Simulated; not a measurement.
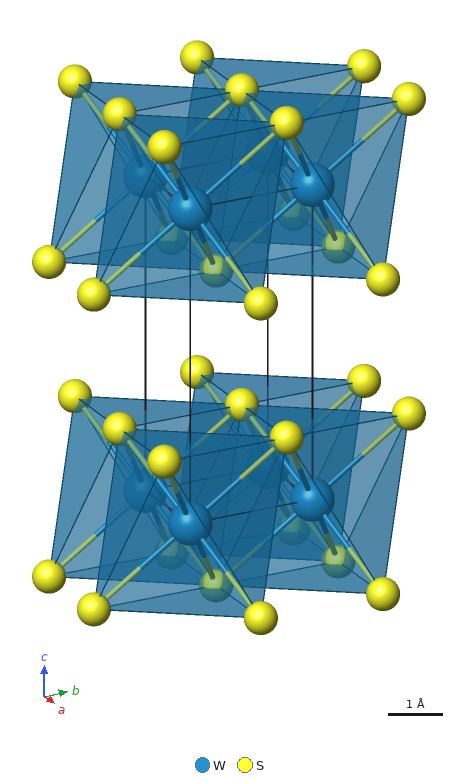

**Figure 1.** The structure (polyhedral view of the cell of the calculation, seen slightly off an axis; polyhedra are completed across the faces of the cell). An atom can appear more than once, as a periodic image.

Run report: WS₂, band-structure calculation

- system: WS₂ (P-3m1, 3 atoms in the cell)
- method: DFT, PBE, plane waves, PAW, no spin polarisation

The structure was built on a prototype by a generator. The geometry comes from this level: r2scan-rvv10. Figures and captions count atoms from 1; the log counts them from 0 in places.

**The program's output**
```
scf.n_extra_bands = 4 over 13 filled bands (N_el = 26.0): the run solves 17 bands
Engine: dft, aarch64-unknown-linux-gnu
Pseudopotentials: kind: paw
Pseudopotential: W, paw, valence charge 14, recommended cutoff 420 eV (normal), W.paw
Pseudopotential: S, paw, valence charge 6, recommended cutoff 420 eV (normal), S.paw
Functional definition: PBE
  parameter kappa = 0.804
  parameter beta = 0.06672455060314922
  exchange = pbe_x(kappa = kappa, mu = beta*pi^2/3)
  correlation = pbe_c(beta = beta)
Crystal: 3 atoms, lattice volume = 54.112 Å³
Basis set: ecut = 420 eV, 1077 PW (Γ), exchange–correlation on 48×48×90 points (8 copies of the dense FFT grid, shifted against one another)
Bands: 17, of which v1, the nominal top of the filled ones, is band 13 counted from 1 (12 counted from 0)
Symmetry: 12 space group operations
Space group: P-3m1 (ITA 164), of the structure as read, at distance tolerance 3.8e-5 Å
k-points: 69 of 576
Non-local potential: W, projectors of the file, l = 0: 3, l = 1: 2, l = 2: 2, l = 3: 1
Non-local potential: S, projectors of the file, l = 0: 2, l = 1: 2, l = 2: 2
PAW form: soft (Blöchl's): semilocal exchange-correlation on the pseudo side does not see the compensation charge
PAW one-centre angular grid: W, 590 points (default); XC on 64 Gauss nodes
PAW one-centre angular grid: S, 110 points (default); XC on 64 Gauss nodes
Initial density: superposition of atomic densities (neutral atoms: chi_scale 0, normalization atom), corrected by the library's trained network
Initial wavefunctions: pseudopotential atomic-orbital guess
Functional: x = pbe(κ = 0.804, μ = 0.2195149727645171), c = pbe(β = 0.06672455060314922)
SCF iter   1: F=—  HF=-12190.503317 eV  |F-HF|=—  |Δ(HF+E_count)|=         —  Δρ=3.86e-3  dr2=8.00e-3  ethr=1.77e-3  ⟨swp⟩=6.1  Hψ=6905  notcnv=0
preconditioner: auto → LDOS  [metal: Δε(μ)=0.022 eV  Ē_g=8.551 eV  σ=0.020 eV  W_gap=0.27  n_scr=10 (ndim 8)  ℏωp=21.4 eV  f_vac=0.010  D(μ)=1.38/eV (n_scr^D=4)  β→1.0]
SCF iter   2: F=—  HF=-12190.502719 eV  |F-HF|=—  |Δ(HF+E_count)|=   5.97e-4  Δρ=1.50e-3  dr2=2.28e-3  ethr=3.08e-5  ⟨swp⟩=2.2  Hψ=2574  notcnv=0  defer=2
SCF iter   3: F=—  HF=-12190.502135 eV  |F-HF|=—  |Δ(HF+E_count)|=   5.84e-4  Δρ=3.83e-4  dr2=1.48e-4  ethr=8.76e-6  ⟨swp⟩=2.0  Hψ=1958  notcnv=0  defer=2
SCF iter   4: F=—  HF=-12190.502110 eV  |F-HF|=—  |Δ(HF+E_count)|=   2.44e-5  Δρ=9.29e-5  dr2=3.41e-6  ethr=5.69e-7  ⟨swp⟩=2.0  Hψ=1665  notcnv=0  defer=2
SCF iter   5: F=—  HF=-12190.502065 eV  |F-HF|=—  |Δ(HF+E_count)|=   4.54e-5  Δρ=2.38e-5  dr2=2.23e-7  ethr=1.31e-8  ⟨swp⟩=2.1  Hψ=1777  notcnv=0  defer=2
SCF iter   6: F=-12190.502065 eV  HF=-12190.502065 eV  |F-HF|=5.60e-9  |Δ(HF+E_count)|=   1.03e-7  Δρ=4.74e-6  dr2=5.50e-9  ethr=3.85e-10  ⟨swp⟩=5.7  Hψ=4736  notcnv=0
SCF 1 converged in 6 iterations: F = -12190.502065 eV  dr2 = 5.50e-9
  greatest PAW one-centre occupation: 1.000 electrons in one spin orbital (limit 2), on the W atom at site 0 (counted from 0), in its partial waves of l = 0
```

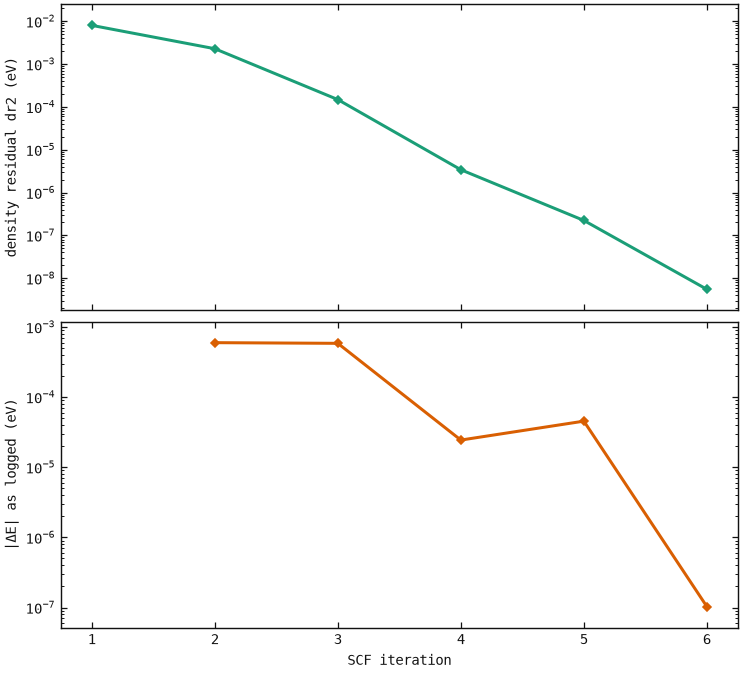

**Figure 2.** Convergence of the self-consistent field: density residual dr2 and size of the energy change against the SCF iteration. The residual falls at every step.

```
NSCF: frozen V_eff on 93 k-points
SCF converged after 6 iterations
Free energy (F): -12190.502065 eV
Harris-Foulkes:  -12190.502065 eV  (|F-HF|=5.60e-9)
Internal energy: -12190.500291 eV  (E = F + TS)
E sigma→0 (E₀):  -12190.501178 eV
Entropy (-TS):   -0.001774 eV (-0.591 meV/atom)
Fermi energy:    11.683060 eV
--- Per-component energies (eV) ---
  E_band       = -192.000616
  E_kinetic    = 665.928235
  E_local      = -1679.052192  (includes V_loc(G=0)·N_el)
  E_nonlocal   = 57.707089
  E_hartree    = 656.514620
  E_xc         = -461.715085
  E_vxc        = -414.464510  (∫ρ·V_xc dr)
  E_paw        = -9763.188646  (= ΣΔE_a)
  E_vpaw       = -135.147495  (= ΣTr[D̂ρ^β])
  E_aug_tail   = -0.000060  (compensation charges beyond the density's cutoff)
  E_ewald      = -1666.694252
  E_smearing   = -0.001774  (= −TS)
  E_closure    = -0.000000  (closes the sum)
  Σ components = -12190.502065   (vs F -12190.502065, Δ=0.00e0)
--- Forces (eV/Å), atoms counted from 1 ---
  atom   1  W     -0.00000000     0.00000000     0.00000000
  atom   2  S      0.00000000    -0.00000000     0.27942247
  atom   3  S     -0.00000000     0.00000000    -0.27942247
  max |Σ_I F_I| component: 5.55e-17 eV/Å
--- Stress (GPa, compression-positive) ---
        2.300911      -0.000000       0.000000
       -0.000000       2.300911       0.000000
        0.000000       0.000000       4.771416
  P = ⅓ Tr σ = 3.1244 GPa (31.244 kbar)
--- Band table (eV; the first three rows and the last of 69) ---
  k-point 0: bands = ["-63.1780", "-27.3787", "-27.3787", "-27.3500", "-3.9350", "-1.9684", "4.0449", "7.2999", "7.2999", "9.9094", "10.5731", "10.8432", "10.8432", "11.0693", "11.0693", "15.0139", "15.0139"]
  k-point 1: bands = ["-63.1780", "-27.3787", "-27.3787", "-27.3500", "-3.8145", "-2.2077", "4.5433", "7.3103", "7.3103", "8.5789", "10.8343", "10.8343", "11.0018", "11.0018", "11.4429", "15.1806", "15.1806"]
  k-point 2: bands = ["-63.1780", "-27.3787", "-27.3787", "-27.3500", "-3.6559", "-2.4756", "5.2364", "7.3209", "7.3209", "7.5388", "10.8262", "10.8262", "10.9365", "10.9365", "11.8119", "15.3527", "15.3527"]
  k-point 68: bands = ["-63.1625", "-27.5808", "-27.5808", "-27.2894", "-1.4879", "-1.4879", "5.6592", "5.6592", "5.7148", "7.4050", "7.5881", "7.5881", "12.1151", "12.1151", "12.3861", "15.9941", "15.9941"]
```

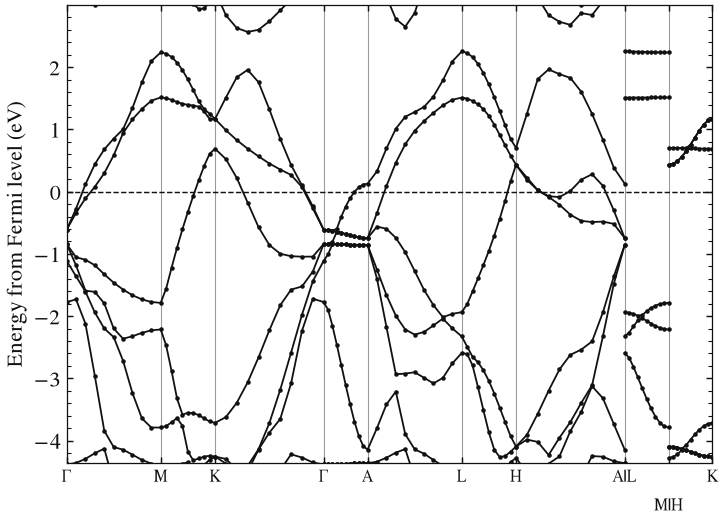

**Figure 3.** Band structure along Γ–M–K–Γ–A–L–H–A|L–M|H–K, with energies from the Fermi level. Bands cross the Fermi level: a metal at this level of theory.

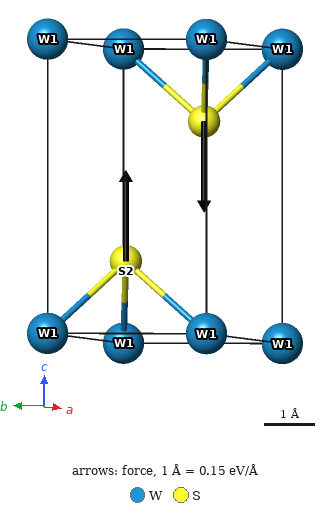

**Figure 4.** Forces on the atoms as black arrows (ball-and-stick view of the cell of the calculation, seen at an oblique angle; atoms are numbered from 1 in the order of the input). The largest act on S2, S3 (0.28 eV/Å). The geometry is not a stationary point of this energy.

The run was set up as follows.

**The input**
```yaml
crystal:
  lattice:
    - [3.2287643856, 0.0, 0.0]
    - [-1.6143821928, 2.7961919808, 0.0]
    - [0.0, 0.0, 5.9936452795]
  atoms:
    - { symbol: W, position: [0.0, 0.0, 0.0] }
    - { symbol: S, position: [0.3333333333, 0.6666666667, 0.2566832535] }
    - { symbol: S, position: [0.6666666667, 0.3333333333, 0.7433167465] }
kpoints:
  mp_grid: { grid: [12, 12, 4] }
  band_path:
    path:
      - [[0.0, 0.0, 0.0], [0.5, -2.772010127203e-17, 1.656989410692e-29], [0.3333333333333, 0.3333333333333, 1.336502844928e-32], [0.0, 0.0, 0.0], [-1.236259350785e-46, -2.59002740776e-46, 0.5], [0.5, -2.772010127204e-17, 0.5], [0.3333333333333, 0.3333333333333, 0.5], [-1.236259350785e-46, -2.59002740776e-46, 0.5]]
      - [[0.5, -2.772010127204e-17, 0.5], [0.5, -2.772010127203e-17, 1.656989410692e-29]]
      - [[0.3333333333333, 0.3333333333333, 0.5], [0.3333333333333, 0.3333333333333, 1.336502844928e-32]]
    npoints: 10
hamiltonian:
  xc: pbe
scf:
  occupations: { method: fermi_dirac, width: 0.02 }
  n_extra_bands: 4
output:
  forces: true
  stress: true
  eigenvalues: true
```

Run as:
```bash
dft run input.yaml --threads 2 --pin off --max-ram 2211MiB --backend cpu --events-out ev --progress --plain --runs-dir out
```

**Summary**

```json
{"quantity": "outcome", "value": "converged"}
{"quantity": "space group (tolerance 0.01 Å)", "value": "P-3m1 (164)"}
{"quantity": "electrons treated", "value": "26"}
{"quantity": "free energy", "value": "−12190.5021 eV"}
{"quantity": "Fermi energy", "value": "11.683 eV"}
{"quantity": "band gap", "value": "none (metallic)"}
{"quantity": "pressure", "value": "3.12 GPa"}
{"quantity": "largest force (length of the vector)", "value": "0.279 eV/Å"}
{"quantity": "hardware", "value": "2 threads of Arm Neoverse V1, 24 GiB of memory available, shared host"}
{"quantity": "wall time", "value": "2.9 s (CPU time 5.6 s)"}
{"quantity": "peak memory", "value": "0.35 GiB"}
```

**Remarks**

Spin–orbit coupling is left out, which matters for W.
